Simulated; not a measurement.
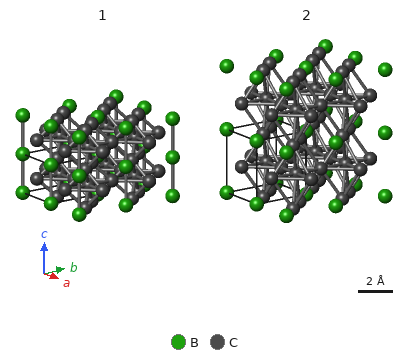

Two geometries of a crystal of BC5 (a generated structure, set up in P6/mmm) (coarse preliminary run), drawn at one scale. One is the start of a relaxation, the other its converged end. The picture is a ball-and-stick view of the cell of the calculation, repeated 2 × 2 × 2 with one cell outlined, seen slightly off an axis.

All numbers below come from an electronic-structure code, DFT PBE, scalar-relativistic, plane waves, PAW. Set-up: plane-wave cutoff 420 eV; k-point mesh 6 × 6 × 4; occupations gaussian; smearing width 0.1 eV; no spin polarisation; cell and atoms relaxed; force threshold 0.04 eV/Å; at most 70 steps.

Q: Which of the two is the end point?

A: Structure 1 is the relaxed one. No atom moves by more than 0.005 Å relative to the cell. The drawn cell changes as follows: a = b 4.788 → 4.529 Å (−5.4 %), c 3.833 → 2.340 Å (−38.9 %); the volume changes by −45.4 %. Among the contacts that change: B–B 3.833 → 2.340 Å, C–C 2.363 → 1.755 Å, C–C 2.394 → 2.265 Å. The space group stays P6/mmm (No. 191). The energy falls by 1404 meV per atom in 12 accepted moves (14 points after the start). All forces vanish by symmetry, so only the cell relaxes. Pressure: −25.21 GPa at the start and 0.08 GPa at the end. At 2 points the geometry stayed and the basis and grid were re-selected for the new cell (energy shift of 2.5 meV per atom at most each time).

Limits of the set-up: the k-point mesh may be coarse for a cell with partly filled bands.

Time and hardware: the PBE cell relaxation behind this (6 atoms in its input) took 22 s of wall time on one thread of Arm Neoverse V2, with a peak memory of 0.33 GiB. The command was `dft run input.yaml --threads 1 --pin off --max-ram 2560MiB --backend cpu --events-out ev --progress --plain --runs-dir out`. The host was shared, and the program was a development build.
